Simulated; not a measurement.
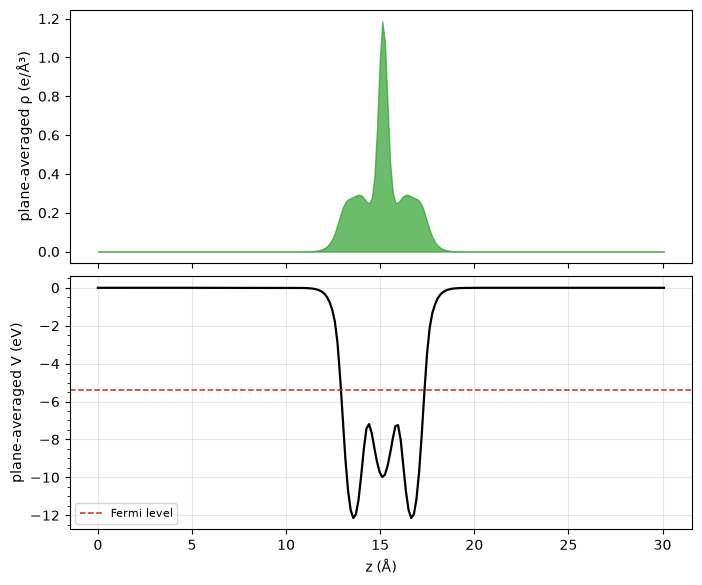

Figure 1: GeBr$_{2}$. Plane average of the electrostatic potential (local pseudopotential plus Hartree) felt by an electron and of the valence pseudo-density across the slab.

A structure generated by program, which may or may not match a known phase.

Theory: DFT PBE, scalar-relativistic, plane waves, PAW.

The density is the valence pseudo-density of a PAW calculation; it isn't the true density close to the nuclei.

```cif
data_structure
_symmetry_space_group_name_H-M 'P 1'
_symmetry_Int_Tables_number 1
_cell_length_a 8.5375
_cell_length_b 7.0816
_cell_length_c 30.2171
_cell_angle_alpha 90.000
_cell_angle_beta 90.000
_cell_angle_gamma 89.944
_cell_volume 1826.90
loop_
_atom_site_label
_atom_site_type_symbol
_atom_site_fract_x
_atom_site_fract_y
_atom_site_fract_z
_atom_site_occupancy
Ge1 Ge 0.00368 0.02113 0.26236 1
Ge2 Ge 0.50365 0.97907 0.26724 1
Ge3 Ge 0.24637 0.52079 0.26232 1
Ge4 Ge 0.74628 0.47896 0.26710 1
Br1 Br 0.22279 0.18528 0.21362 1
Br2 Br 0.78165 0.14667 0.21064 1
Br3 Br 0.96835 0.35326 0.31881 1
Br4 Br 0.52729 0.31479 0.31589 1
Br5 Br 0.28163 0.85415 0.31887 1
Br6 Br 0.72298 0.81498 0.31592 1
Br7 Br 0.46830 0.64602 0.21064 1
Br8 Br 0.02703 0.68489 0.21360 1
```

### How far above the Fermi level of the calculation is the vacuum level?

5.4 eV. The slab has a gap, so where the Fermi level lies in it, or at its edge, is a convention, and this isn't a work function in the metallic sense.

### What are the slab's thickness and the vacuum gap?

The outermost nuclei are 3.3 Å apart, in 3 atomic planes; the rest of the cell's height, 26.9 Å, is vacuum.

The PBE cell relaxation behind this (12 atoms in its input) took 77 s of wall time on 4 threads of Arm Neoverse V2, with a peak memory of 3.1 GiB. Command: `dft run input.yaml --threads 4 --pin off --max-ram 8192MiB --backend cpu --events-out ev --progress --plain --runs-dir out`. The host was shared with other jobs. The program was a development build.
